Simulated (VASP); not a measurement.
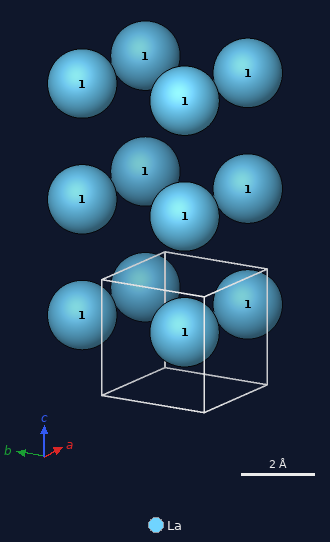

Fig. 1: The input geometry (spheres-only view of the cell of the calculation, repeated 2 × 2 × 3, seen at an oblique angle; atoms are numbered from 1 in the order of the input).

Geometry relaxation of La

The run: geometry relaxation of La (Pm-3m, 1 atom in the cell). Method and program: Kohn-Sham DFT of a periodic cell, PBE, VASP PAW PBE potentials, recommended, no spin polarisation (VASP 6.6.1).

The structure was built on a prototype by a generator; it need not be a known phase.

INCAR:
```
SYSTEM = La
PREC = Accurate
ENCUT = 600
EDIFF = 1E-6
ISMEAR = 1
SIGMA = 0.2
LREAL = .False.
LASPH = .True.
NELM = 100
ALGO = Fast
ISIF = 3
LWAVE = .False.
LCHARG = .False.
GGA = PE
IBRION = 2
NSW = 40
EDIFFG = -0.005
```

KPOINTS:
```
regular mesh
0
Gamma
  8 8 8
  0 0 0
```

POSCAR:
```
La
1.0
    3.3187900000      0.0000000000      0.0000000000
    0.0000000000      3.3187900000      0.0000000000
    0.0000000000      0.0000000000      3.3187900000
La
1
Direct
    0.5000000000      0.5000000000      0.5000000000
```

Launch command:
```bash
cat potpaw_PBE.64/La/POTCAR > POTCAR
mpirun -np 1 vasp_std > vasp.out
```

OSZICAR:
```
N       E                     dE             d eps       ncg     rms          rms(c)
DAV:   1     0.107144268092E+03    0.10714E+03   -0.47659E+03   638   0.181E+03
DAV:   2     0.383372135664E+01   -0.10331E+03   -0.10212E+03   950   0.215E+02
DAV:   3    -0.370989298905E+01   -0.75436E+01   -0.72917E+01   907   0.928E+01
DAV:   4    -0.433166052793E+01   -0.62177E+00   -0.60435E+00  1091   0.241E+01
DAV:   5    -0.438860657734E+01   -0.56946E-01   -0.56714E-01   948   0.591E+00    0.265E+00
RMM:   6    -0.437452736385E+01    0.14079E-01   -0.26395E-02   832   0.220E+00    0.162E+00
RMM:   7    -0.437507392880E+01   -0.54656E-03   -0.84217E-02   850   0.331E+00    0.166E-01
RMM:   8    -0.437656348080E+01   -0.14896E-02   -0.10234E-02   922   0.940E-01    0.163E-01
RMM:   9    -0.437772611245E+01   -0.11626E-02   -0.63007E-03   886   0.890E-01    0.589E-02
RMM:  10    -0.437784089765E+01   -0.11479E-03   -0.14073E-03   951   0.330E-01    0.255E-02
RMM:  11    -0.437789626787E+01   -0.55370E-04   -0.54503E-04   979   0.168E-01    0.246E-02
RMM:  12    -0.437792222462E+01   -0.25957E-04   -0.30049E-04   908   0.126E-01    0.581E-02
RMM:  13    -0.437794097078E+01   -0.18746E-04   -0.19843E-04   885   0.164E-01    0.747E-03
RMM:  14    -0.437795494979E+01   -0.13979E-04   -0.14242E-04   730   0.589E-02    0.866E-03
RMM:  15    -0.437796337743E+01   -0.84276E-05   -0.86654E-05   663   0.564E-02    0.110E-02
RMM:  16    -0.437796872954E+01   -0.53521E-05   -0.59308E-05   624   0.449E-02    0.799E-03
RMM:  17    -0.437797193471E+01   -0.32052E-05   -0.38145E-05   609   0.456E-02    0.609E-03
RMM:  18    -0.437797338881E+01   -0.14541E-05   -0.28535E-05   594   0.469E-02    0.233E-03
RMM:  19    -0.437797506872E+01   -0.16799E-05   -0.21031E-05   591   0.444E-02    0.149E-03
RMM:  20    -0.437797673250E+01   -0.16638E-05   -0.16361E-05   561   0.383E-02    0.257E-03
RMM:  21    -0.437797779708E+01   -0.10646E-05   -0.11089E-05   548   0.356E-02    0.289E-03
RMM:  22    -0.437797867144E+01   -0.87436E-06   -0.87939E-06   547   0.340E-02
   1 F= -.43779787E+01 E0= -.43786402E+01  d E =-.437798E+01
       N       E                     dE             d eps       ncg     rms          rms(c)
DAV:   1    -0.437817241648E+01   -0.19462E-03   -0.50389E-03  1210   0.802E-01    0.648E-02
RMM:   2    -0.437800091392E+01    0.17150E-03   -0.29761E-04   784   0.284E-01    0.278E-02
RMM:   3    -0.437799835626E+01    0.25577E-05   -0.53325E-04   860   0.223E-01    0.116E-02
RMM:   4    -0.437800215071E+01   -0.37945E-05   -0.79550E-05   821   0.674E-02    0.116E-02
RMM:   5    -0.437800930874E+01   -0.71580E-05   -0.33003E-05   628   0.528E-02    0.171E-02
RMM:   6    -0.437800234840E+01    0.69603E-05   -0.72554E-06   531   0.496E-02    0.108E-02
RMM:   7    -0.437799726191E+01    0.50865E-05   -0.14970E-05   674   0.602E-02    0.238E-03
RMM:   8    -0.437799776194E+01   -0.50004E-06   -0.62942E-06   508   0.355E-02
   2 F= -.43779978E+01 E0= -.43786613E+01  d E =-.190905E-04
```

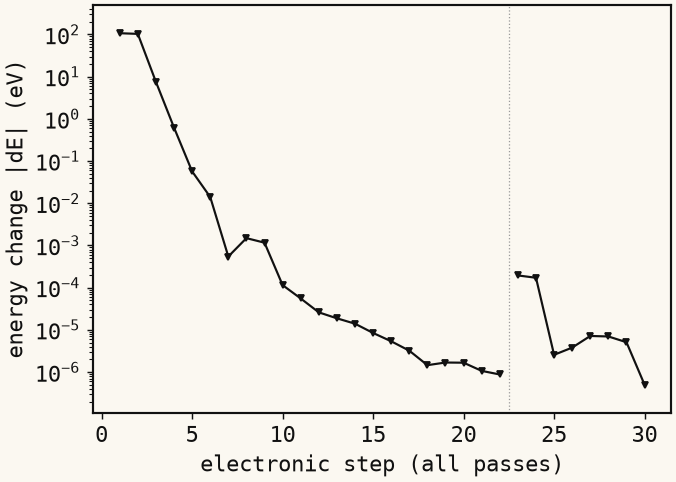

Fig. 2: Convergence of the self-consistent field: energy change |dE| against the electronic step. Each stretch between dotted lines is the SCF of one geometry step of a relaxation. The 2 ionic steps take 8 to 22 electronic steps each. The density is held fixed in the first few steps, and dE rises again when its update begins.

Parts of OUTCAR:
```
SYSTEM = La
   PREC = Accurate
   ENCUT = 600
   EDIFF = 1E-6
   ISMEAR = 1
   LREAL = .False.
   LASPH = .True.
   NELM = 100
   ISIF = 3
   GGA = PE
   IBRION = 2
   NSW = 40
   EDIFFG = -0.005

 ion  position               nearest neighbor table
   1  0.500  0.500  0.500-

  LATTYP: Found a simple cubic cell.
 ALAT       =     3.3187900000

  Lattice vectors:

 A1 = (   3.3187900000,   0.0000000000,   0.0000000000)
 A2 = (   0.0000000000,   3.3187900000,   0.0000000000)
 A3 = (   0.0000000000,   0.0000000000,   3.3187900000)

Analysis of symmetry for initial positions (statically):
=====================================================================
 Subroutine PRICEL returns:
 Original cell was already a primitive cell.

 Routine SETGRP: Setting up the symmetry group for a
 simple cubic supercell.

 Subroutine GETGRP returns: Found 48 space group operations
 (whereof 48 operations were pure point group operations)
 out of a pool of 48 trial point group operations.

The static configuration has the point symmetry O_h .

Analysis of symmetry for dynamics (positions and initial velocities):
=====================================================================
 Subroutine PRICEL returns:
 Original cell was already a primitive cell.

 Routine SETGRP: Setting up the symmetry group for a
 simple cubic supercell.

 Subroutine GETGRP returns: Found 48 space group operations
 (whereof 48 operations were pure point group operations)
 out of a pool of 48 trial point group operations.

The dynamic configuration has the point symmetry O_h .

 Subroutine INISYM returns: Found 48 space group operations
 (whereof 48 operations are pure point group operations),
 and found     1 'primitive' translations

----------------------------------------------------------------------------------------

                                     Primitive cell

  volume of cell :      36.5544

  direct lattice vectors                    reciprocal lattice vectors
     3.318790000  0.000000000  0.000000000     0.301314636  0.000000000  0.000000000
     0.000000000  3.318790000  0.000000000     0.000000000  0.301314636  0.000000000
     0.000000000  0.000000000  3.318790000     0.000000000  0.000000000  0.301314636

  length of vectors
     3.318790000  3.318790000  3.318790000     0.301314636  0.301314636  0.301314636

  position of ions in fractional coordinates (direct lattice)
     0.500000000  0.500000000  0.500000000

  ion indices of the primitive-cell ions
   primitive index   ion index
                 1           1

----------------------------------------------------------------------------------------

 KPOINTS: regular mesh

Automatic generation of k-mesh.
 Grid dimensions read from file:
 generate k-points for:    8    8    8

 Generating k-lattice:

  Cartesian coordinates                     Fractional coordinates (reciprocal lattice)
     0.037664329  0.000000000  0.000000000     0.125000000  0.000000000  0.000000000
     0.000000000  0.037664329  0.000000000     0.000000000  0.125000000  0.000000000
     0.000000000  0.000000000  0.037664329     0.000000000  0.000000000  0.125000000

  Length of vectors
     0.037664329  0.037664329  0.037664329

  Shift w.r.t. Gamma in fractional coordinates (k-lattice)
     0.000000000  0.000000000  0.000000000

 Subroutine IBZKPT returns following result:
 ===========================================

 Found     35 irreducible k-points:

 Following reciprocal coordinates:
            Coordinates               Weight
  0.000000  0.000000  0.000000      1.000000
  0.125000  0.000000  0.000000      6.000000
  0.250000  0.000000  0.000000      6.000000
  0.375000  0.000000  0.000000      6.000000
  0.500000  0.000000  0.000000      3.000000
  0.125000  0.125000  0.000000     12.000000
  0.250000  0.125000  0.000000     24.000000
  0.375000  0.125000  0.000000     24.000000
  0.500000  0.125000  0.000000     12.000000
  0.250000  0.250000  0.000000     12.000000
  0.375000  0.250000  0.000000     24.000000
  0.500000  0.250000  0.000000     12.000000
  0.375000  0.375000  0.000000     12.000000
  0.500000  0.375000  0.000000     12.000000
  0.500000  0.500000  0.000000      3.000000
  0.125000  0.125000  0.125000      8.000000
  0.250000  0.125000  0.125000     24.000000
  0.375000  0.125000  0.125000     24.000000
  0.500000  0.125000  0.125000     12.000000
  0.250000  0.250000  0.125000     24.000000
  0.375000  0.250000  0.125000     48.000000
  0.500000  0.250000  0.125000     24.000000
  0.375000  0.375000  0.125000     24.000000
  0.500000  0.375000  0.125000     24.000000
 [... further k-points ...]
   k-points           NKPTS =     35   k-points in BZ     NKDIM =     35   number of bands    NBANDS=      9
   number of dos      NEDOS =    301   number of ions     NIONS =      1
   total plane-waves  NPLWV =  21952
   dimension x,y,z NGX =    28 NGY =   28 NGZ =   28
   dimension x,y,z NGXF=    56 NGYF=   56 NGZF=   56
   ions per type =               1
   NGX,Y,Z   is equivalent  to a cutoff of  14.03, 14.03, 14.03 a.u.
   NGXF,Y,Z  is equivalent  to a cutoff of  28.05, 28.05, 28.05 a.u.
 SYSTEM =  La
   PREC   = accura    normal or accurate (medium, high low for compatibility)
   ISTART =      0    job   : 0-new  1-cont  2-samecut
   ICHARG =      2    charge: 1-file 2-atom 10-const
   ISPIN  =      1    spin polarized calculation?
   LNONCOLLINEAR =      F non collinear calculations
   LSORBIT =      F    spin-orbit coupling
   LASPH  =      T    aspherical Exc in radial PAW
   ENCUT  =  600.0 eV  44.10 Ry    6.64 a.u.   6.63  6.63  6.63*2*pi/ulx,y,z
   NELM   =    100;   NELMIN=  2; NELMDL= -5     # of ELM steps
   EDIFF  = 0.1E-05   stopping-criterion for ELM
   LREAL  =      F    real-space projection
   EDIFFG = -.5E-02   stopping-criterion for IOM
   NSW    =     40    number of steps for IOM
   IBRION =      2    ionic relax: 0-MD 1-quasi-New 2-CG
   NFREE  =      1    steps in history (QN), initial steepest desc. (CG)
   ISIF   =      3    stress and relaxation
   ISYM   =      2    0-nonsym 1-usesym 2-fastsym
   POTIM  = 0.5000    time-step for ionic-motion
   TEBEG  =    0.0;   TEEND  =   0.0 temperature during run
   PSTRESS=    0.0 pullay stress
   NELECT =      11.0000    total number of electrons
   NUPDOWN=      -1.0000    fix difference up-down
   EMIN   =  10.00;   EMAX   =-10.00  energy-range for DOS
   EFERMI =   0.00;   METHOD = LEGACY
   ISMEAR =     1;   SIGMA  =   0.20  broadening in eV -4-tet -1-fermi 0-gaus
   EFERMI_NEDOS =   21; number of points for ismear=-14 and -15
   IALGO  =     68    algorithm
   IMIX   =      4    mixing-type and parameters
     AMIX     =   0.40;   BMIX     =  1.00
     AMIX_MAG =   1.60;   BMIX_MAG =  1.00
  volume/ion in A,a.u.               =      36.55       246.68
  Fermi-wavevector in a.u.,A,eV,Ry     =   1.097049  2.073122 16.374831  1.203516
  Thomas-Fermi vector in A             =   2.233402
   LORBIT       =      0    0 simple, 1 ext, 2 COOP (PROOUT), +10 PAW based schemes
   GGA     = PE    functional components
   LHFCALC =     F    Hartree Fock is set to
   AEXX    =    0.0000 exact exchange contribution
   IVDW    =     0    specifies the selected vdW correction
   LEPSILON=     F    determine dielectric tensor
   LRPA    =     F    only Hartree local field effects (RPA)
 conjugate gradient relaxation of ions
 non-spin polarized calculation
 RMM-DIIS sequential band-by-band and
 Methfessel and Paxton  Order N= 1 SIGMA  =   0.20
  energy-cutoff  :      600.00
  volume of cell :       36.55
 maximum number of plane-waves:      1236
 NGX is ok and might be reduce to    28
   NGX = 13   NGY = 13   NGZ = 13

--------------------------------------- Ionic step        1  -------------------------------------------

 number of electron      10.9999998 magnetization

 Free energy of the ion-electron system (eV)
  ---------------------------------------------------
  ext. energy  EPLUGINS =         0.00000000
  ---------------------------------------------------
  free energy    TOTEN  =        -4.37797867 eV

  energy without entropy =       -4.37996322  energy(sigma->0) =       -4.37864019

------------------------ aborting loop because EDIFF is reached ----------------------------------------

  FORCE on cell =-STRESS in cart. coord.  units (eV):
  Direction    XX          YY          ZZ          XY          YZ          ZX
  --------------------------------------------------------------------------------------
  -------------------------------------------------------------------------------------
  Total        0.0101315      0.0101315      0.0101315      0.0000000      0.0000000     -0.0000000
  in kB        0.4440656      0.4440656      0.4440656      0.0000000      0.0000000     -0.0000000
  external PRESSURE =       0.4440656 kB  Pullay stress =       0.0000000 kB

 VOLUME and BASIS-vectors are now :
 -----------------------------------------------------------------------------
  energy-cutoff  :      600.00
  volume of cell :       36.55
      direct lattice vectors                 reciprocal lattice vectors
     3.318790000  0.000000000  0.000000000     0.301314636  0.000000000  0.000000000
     0.000000000  3.318790000  0.000000000     0.000000000  0.301314636  0.000000000
     0.000000000  0.000000000  3.318790000     0.000000000  0.000000000  0.301314636

 POSITION                                       TOTAL-FORCE (eV/Angst)
 -----------------------------------------------------------------------------------
      1.65939      1.65939      1.65939         0.000000      0.000000      0.000000
 -----------------------------------------------------------------------------------
    total drift:                                0.000000      0.000000      0.000000

  FREE ENERGIE OF THE ION-ELECTRON SYSTEM (eV)
  ---------------------------------------------------
  free  energy   TOTEN  =        -4.3779786714 eV

  energy  without entropy=       -4.3799632183  energy(sigma->0) =       -4.37864019

--------------------------------------- Ionic step        2  -------------------------------------------

 number of electron      10.9999998 magnetization

 Free energy of the ion-electron system (eV)
  ---------------------------------------------------
  ext. energy  EPLUGINS =         0.00000000
  ---------------------------------------------------
  free energy    TOTEN  =        -4.37799776 eV

  energy without entropy =       -4.37998852  energy(sigma->0) =       -4.37866135

 E-fermi :   7.9134     XC(G=0):  -9.5586     alpha+bet :-15.5160

 val. band max:        7.8889689408   @ k =   0.5000   0.3750   0.2500
 cond. band min:       7.9931747658   @ k =   0.3750   0.3750   0.0000
 fundamental gap:      0.1042058251
 Fermi energy:         7.9133587567

 k-point     1 :       0.0000    0.0000    0.0000
  band No.  band energies     occupation
      1     -25.2218      2.00000
      2      -7.9299      2.00000
      3      -7.9299      2.00000
      4      -7.9299      2.00000
      5       5.0146      2.00000
      6       6.7510      2.00000
      7       6.7510      2.00000
      8       9.7665     -0.00000
      9       9.7710     -0.00000

 k-point     2 :       0.1250    0.0000    0.0000
  band No.  band energies     occupation
      1     -25.1878      2.00000
      2      -8.2577      2.00000
      3      -7.9015      2.00000
      4      -7.9015      2.00000
      5       5.3603      2.00000
      6       6.8474      2.00000
      7       7.2539      2.00003
      8       9.7190     -0.00000
      9       9.7848     -0.00000

 k-point     3 :       0.2500    0.0000    0.0000
  band No.  band energies     occupation
      1     -25.1040      2.00000
      2      -8.9732      2.00000
      3      -7.8321      2.00000
      4      -7.8321      2.00000
      5       6.0365      2.00000
      6       7.1068      2.00000
      7       8.6585     -0.00000
      8       9.5779     -0.00000
      9       9.9368     -0.00000

 k-point     4 :       0.3750    0.0000    0.0000
  band No.  band energies     occupation
      1     -25.0176      2.00000
      2      -9.6095      2.00000
      3      -7.7611      2.00000
      4      -7.7611      2.00000
      5       6.7716      2.00000
      6       7.4242      2.00294
      7       9.1586     -0.00000
      8       9.3831     -0.00000
      9       9.8781     -0.00000

 k-point     5 :       0.5000    0.0000    0.0000
  band No.  band energies     occupation
      1     -24.9810      2.00000
      2      -9.8555      2.00000
      3      -7.7312      2.00000
      4      -7.7312      2.00000
      5       7.2227      2.00001
      6       7.5849      2.04226
      7       8.7813     -0.00000
      8       9.2742     -0.00000
      9       9.8950     -0.00000

 [... the levels of 18 k-points are left out ...]

 k-point    24 :       0.5000    0.3750    0.1250
  band No.  band energies     occupation
      1     -24.7512      2.00000
      2      -9.5567      2.00000
      3      -9.2766      2.00000
      4      -7.8627      2.00000
      5       5.9075      2.00000
      6       8.7186     -0.00000
      7       8.9562     -0.00000
      8       9.3286     -0.00000
      9       9.8138     -0.00000

 [... further k-points ...]

------------------------ aborting loop because EDIFF is reached ----------------------------------------

  FORCE on cell =-STRESS in cart. coord.  units (eV):
  Direction    XX          YY          ZZ          XY          YZ          ZX
  --------------------------------------------------------------------------------------
  -------------------------------------------------------------------------------------
  Total       -0.0000900     -0.0000900     -0.0000900     -0.0000000      0.0000000     -0.0000000
  in kB       -0.0039388     -0.0039388     -0.0039388     -0.0000000      0.0000000     -0.0000000
  external PRESSURE =      -0.0039388 kB  Pullay stress =       0.0000000 kB

 VOLUME and BASIS-vectors are now :
 -----------------------------------------------------------------------------
  energy-cutoff  :      600.00
  volume of cell :       36.61
      direct lattice vectors                 reciprocal lattice vectors
     3.320412134  0.000000000 -0.000000000     0.301167433 -0.000000000 -0.000000000
     0.000000000  3.320412134  0.000000000    -0.000000000  0.301167433 -0.000000000
     0.000000000  0.000000000  3.320412134     0.000000000 -0.000000000  0.301167433

 POSITION                                       TOTAL-FORCE (eV/Angst)
 -----------------------------------------------------------------------------------
      1.66021      1.66021      1.66021         0.000000     -0.000000      0.000000
 -----------------------------------------------------------------------------------
    total drift:                               -0.000000      0.000000      0.000000

  FREE ENERGIE OF THE ION-ELECTRON SYSTEM (eV)
  ---------------------------------------------------
  free  energy   TOTEN  =        -4.3779977619 eV

  energy  without entropy=       -4.3799885217  energy(sigma->0) =       -4.37866135

 reached required accuracy - stopping structural energy minimisation
```

CONTCAR:
```
La
   1.00000000000000
     3.3204121342940986    0.0000000000000000   -0.0000000000000000
     0.0000000000000000    3.3204121342940986    0.0000000000000000
     0.0000000000000000    0.0000000000000000    3.3204121342940986
  La
     1
Direct
     0.5000000000000000    0.5000000000000000    0.5000000000000000

  0.00000000E+00  0.00000000E+00  0.00000000E+00
```

Trajectory as extended XYZ (Å, eV, eV/Å), 2 frames, from step=0 to step=1:
```
1
Lattice="3.3188 0.0000 0.0000 0.0000 3.3188 0.0000 0.0000 0.0000 3.3188" Properties=species:S:1:pos:R:3:forces:R:3 step=0 energy=-4.37798
La    1.6594    1.6594    1.6594    0.0000   0.0000   0.0000
1
Lattice="3.3204 0.0000 -0.0000 0.0000 3.3204 0.0000 0.0000 0.0000 3.3204" Properties=species:S:1:pos:R:3:forces:R:3 step=1 energy=-4.37800
La    1.6602    1.6602    1.6602    0.0000   0.0000   0.0000
```

Key numbers:

- outcome: converged
- space group (tolerance 0.01 Å): Pm-3m (221)
- electrons treated: 11
- free energy: −4.3780 eV
- Fermi energy: 7.913 eV
- gap on the k-point mesh: none (metallic)
- pressure: 0.00 GPa
- final volume: 36.61 Å³
- largest force (length of the vector) at the end: under 0.001 eV/Å
- final cell: a = 3.320 Å, b = 3.320 Å, c = 3.320 Å, α = 90.00°, β = 90.00°, γ = 90.00°
- hardware: 1 thread of Intel Xeon (Granite Rapids), 64 GiB of memory available, shared host
- wall time: 19 s
- peak memory: 0.17 GiB
